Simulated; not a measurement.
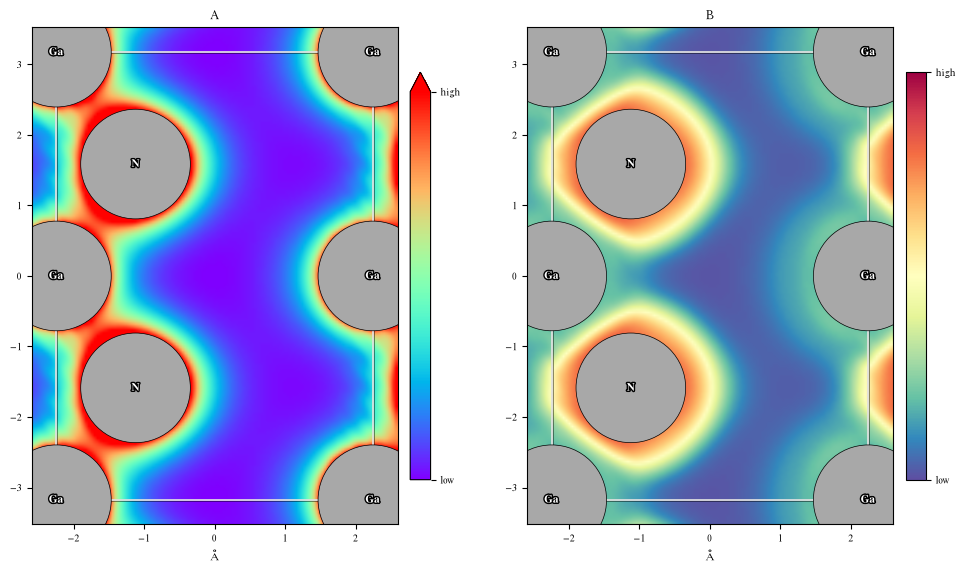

GaN: 2 fields on the (110) plane of the conventional cell, with unlabelled colour scales. Grey discs cover the atomic cores.

Space group F-43m; a cell that goes back to a database of computed crystals (as listed there, or changed since), not necessarily the ambient phase; started from the BN-160 prototype, which need not be the ambient phase.

Computed with DFT, r2SCAN+rVV10, plane waves, PAW.

**The panels show electron localisation function and valence pseudo-density in some order. Assign them.**

Panel A: valence pseudo-density. Panel B: electron localisation function. From the grid: Ga–N (1.94 Å): ρ at the midpoint is about 0.75 e/Å³; the ELF peaks at about 0.85 in the valence shell of N, 0.7 Å from its nucleus, and is about 0.50 at the midpoint.

Run time: the r2SCAN+rVV10 single point behind this (2 atoms in its input) took 3.6 s on 2 threads of AMD EPYC 7R43 (Zen 3), with a peak memory of 0.45 GiB. The host was shared, so the time is rough. The program was a development build.
